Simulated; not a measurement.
System: BiSb, space group F-43m (No. 216) (cell built by us, not taken from a database).

Structure:
```
CELL_PARAMETERS angstrom
0.00000 3.56915 3.56915
3.56915 0.00000 3.56915
3.56915 3.56915 0.00000
ATOMIC_POSITIONS crystal
Sb 0.00000 0.00000 0.00000
Bi 0.25000 0.25000 0.25000
```

How it was computed, with an electronic-structure code: periodic Kohn-Sham DFT of a crystal at fixed atoms, scaled to the stated factor times the given cell; pressure positive in compression. Level: PBE, no spin-orbit coupling.

method frozen-core PAW; relativity scalar; k mesh 10×10×10; occupations Fermi–Dirac; smearing width 0.08 eV; wave cutoff 420 eV; PAW set soft_2.

V(given) is 45.47 Å³/atom.

What does the calculation give for the pressure against V/V(given)? The V/V(given) takes the values 0.950, 0.975, 1.000, 1.025, 1.050.

The pressure falls from 1.800 GPa at V/V(given) 0.950 to −1.300 GPa at 1.050, and changes sign near 1.002. The volume at zero pressure from a fit of the pressures is 45.5 Å³/atom. The bulk modulus from that fit is 30.6 GPa.

| V/V(given) | pressure (GPa) |
| --- | --- |
| 0.950 | 1.800 |
| 0.975 | 0.867 |
| 1.000 | 0.049 |
| 1.025 | −0.670 |
| 1.050 | −1.300 |

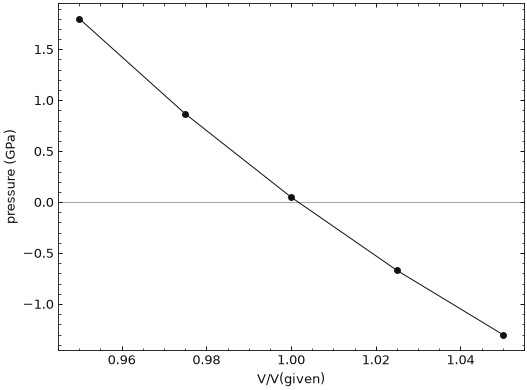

Keep in mind: no spin-orbit coupling on heavy atoms.

Run times: 5 timed runs behind this (inputs of 2 atoms) took 11 to 33 s of wall time each (median 11 s), on one thread (processor not recorded). The program was a development build.
